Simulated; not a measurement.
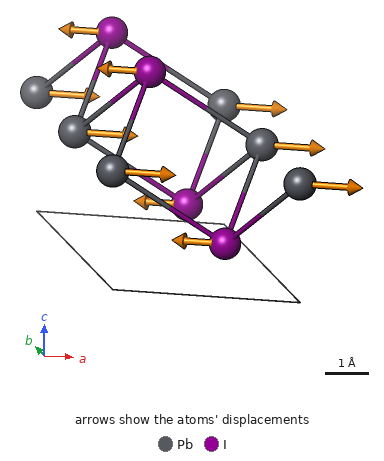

The lowest optical mode of a free-standing layer of PbI₂ (a generated structure), space group P-3m1 (No. 164), at the zone centre. Displacements are drawn as orange arrows; their common scale and sign are arbitrary. The picture is a ball-and-stick view of the 1 × 2 repeat of the cell, outlined in the plane, without the vacuum, seen slightly off an axis.

All numbers below come from DFT PBE, scalar-relativistic, plane waves, PAW.

Input file:
```yaml
crystal:
  lattice:
    - [4.6712461257, 0.0, 0.0]
    - [-2.3356230628, 4.0454178122, 0.0]
    - [0.0, 0.0, 31.19561968]
  atoms:
    - { symbol: Pb, position: [0.0, 0.0, 0.2885020427] }
    - { symbol: I, position: [0.3333333333, 0.6666666667, 0.3481471417] }
    - { symbol: I, position: [0.6666666667, 0.3333333333, 0.2288569437] }
  periodic: [true, true, false]
basis:
  ecutwfc: 420
kpoints:
  mp_grid: { grid: [6, 6, 1] }
hamiltonian:
  xc: pbe
scf:
  occupations: { method: fixed }
output:
  eigenvalues: true
phonons:
  method: dfpt
  eigenvectors: true
  qmesh: [3, 3, 1]
  temperatures: { t_max: 1000, t_step: 100 }
  qpath:
    path:
      - [[0.0, 0.0, 0.0], [0.5, 0.0, 0.0], [0.33333333, 0.33333333, 0.0], [0.0, 0.0, 0.0], [0.0, 0.0, 0.5], [0.5, 0.0, 0.5], [0.33333333, 0.33333333, 0.5], [0.0, 0.0, 0.5]]
      - [[0.5, 0.0, 0.5], [0.5, 0.0, 0.0]]
      - [[0.33333333, 0.33333333, 0.5], [0.33333333, 0.33333333, 0.0]]
    npoints: 8
```

Launched with:
```bash
dft run input.yaml --threads 1 --pin off --max-ram 2048MiB --backend cpu --events-out ev --progress --plain --runs-dir out
```

Frequencies are those without the non-analytic (LO–TO) term.

Question: Is the structure stable against all modes at this point?

Answer: Yes: this softest mode has a real frequency, and so have all others here. That speaks for this wave vector alone: the rest of the zone isn't judged here. This is the E_u mode (doubly degenerate; one member of the set is drawn) at 6.6 meV, the lowest optical level, infrared-active by symmetry. The Pb sublattice moves against the I sublattice, along a of the drawn cell; the kinetic energy is shared as Pb 55 %, I 45 %.

The PBE phonon run behind this took 15 min of wall time on one thread of Arm Neoverse V1, with a peak memory of 1.5 GiB. The host was shared with other jobs. The program was a development build.
